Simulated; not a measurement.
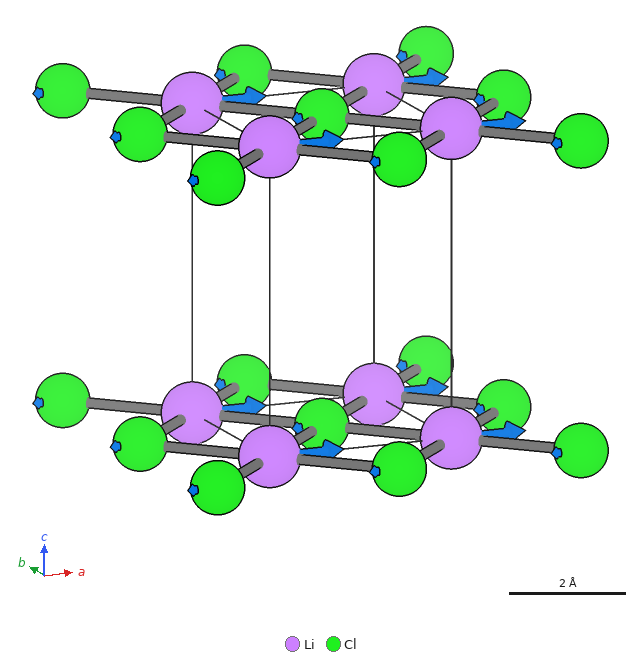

One vibrational mode of a crystal of LiCl (a generated structure) at the zone centre. The blue arrows are the displacements of the atoms (eigenvector over the root of the mass), of arbitrary overall length and sign. The picture is a ball-and-stick view of the cell of the calculation, seen slightly off an axis.

These are results of an electronic-structure code, DFT PBE, scalar-relativistic, plane waves, PAW, not measurements.

Input file:
```yaml
crystal:
  lattice:
    - [3.4352779598, 0.0, 0.0]
    - [0.0, 3.4352779598, 0.0]
    - [0.0, 0.0, 5.5468763175]
  atoms:
    - { symbol: Li, position: [0.0, 0.0, 0.0] }
    - { symbol: Cl, position: [0.5, 0.5, 0.0] }
basis:
  ecutwfc: 420
kpoints:
  mp_grid: { grid: [8, 8, 4] }
hamiltonian:
  xc: pbe
scf:
  occupations: { method: fixed }
output:
  eigenvalues: true
phonons:
  method: dfpt
  dielectric: true
  rigid_motions: translations
  eigenvectors: true
  qmesh: [4, 4, 2]
  temperatures: { t_max: 1000, t_step: 100 }
  qpath:
    path:
      - [[0.0, 0.0, 0.0], [0.0, 0.5, 0.0], [0.5, 0.5, 0.0], [0.0, 0.0, 0.0], [0.0, 0.0, 0.5], [0.0, 0.5, 0.5], [0.5, 0.5, 0.5], [0.0, 0.0, 0.5]]
      - [[0.0, 0.5, 0.0], [0.0, 0.5, 0.5]]
      - [[0.5, 0.5, 0.0], [0.5, 0.5, 0.5]]
    npoints: 8
```

Command:
```bash
dft run input.yaml --threads 1 --pin off --max-ram 2048MiB --backend cpu --events-out ev --progress --plain --runs-dir out
```

Frequencies are those without the non-analytic (LO–TO) term.

**Describe the mode and give its frequency.**

This is the E_u mode (doubly degenerate; one member of the set is drawn) at 280 cm⁻¹, the highest optical level, infrared-active by symmetry. The Li sublattice moves against the Cl sublattice, along a; the kinetic energy is shared as Li 84 %, Cl 16 %. Its infrared intensity is 13 (D/Å)²/amu for the set.

The PBE phonon run behind this took 4.1 min of wall time on one thread of Arm Neoverse V1, with a peak memory of 0.59 GiB. The host was shared, so the time is rough. The program was a development build.
